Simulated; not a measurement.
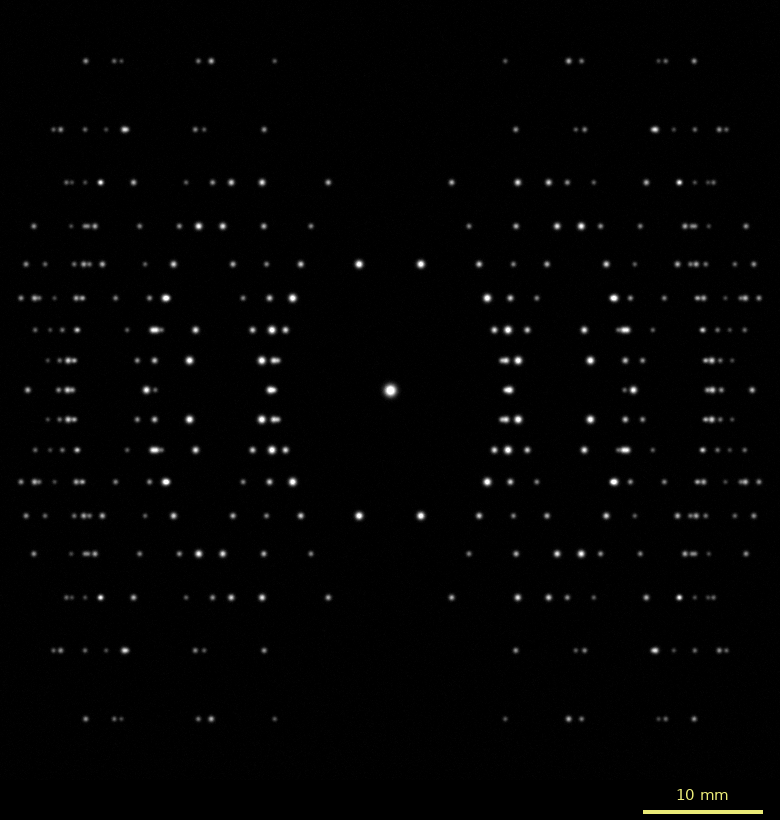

Simulated X-ray rotation photograph: Mo Kα radiation (λ = 0.7107 Å), cylindrical film of radius 28.65 mm unrolled, rotation axis vertical and normal to the beam, kinematic intensities without Lorentz or polarisation factors, the film spanning ±63° about the beam; spots down to d = 0.67 Å.

What lattice repeat along the rotation axis do the layer lines give?

The first layer line lies 2.5 mm from the equator, so tan ν = 0.087, sin ν = 0.087 and the period is λ/sin ν = 8.16 Å. Further lines follow at 5.1, 7.8, 10.6, 13.8, 17.5, 22.0, 27.8 mm.

The crystal is Fe, space group P6_3/mmc (No. 194), a = 2.419 Å, c = 7.798 Å (hexagonal axes). Structure: the input geometry of an electronic-structure calculation (not necessarily at equilibrium); the starting structure was generated, so it need not be a known form of this composition.

About which axis was it rotated?

About [101] (or an equivalent direction), whose length in the conventional cell is 8.165 Å.

The run behind this (4 atoms in its input) needed 57 s on 2 threads (processor not recorded). The program was a development build.
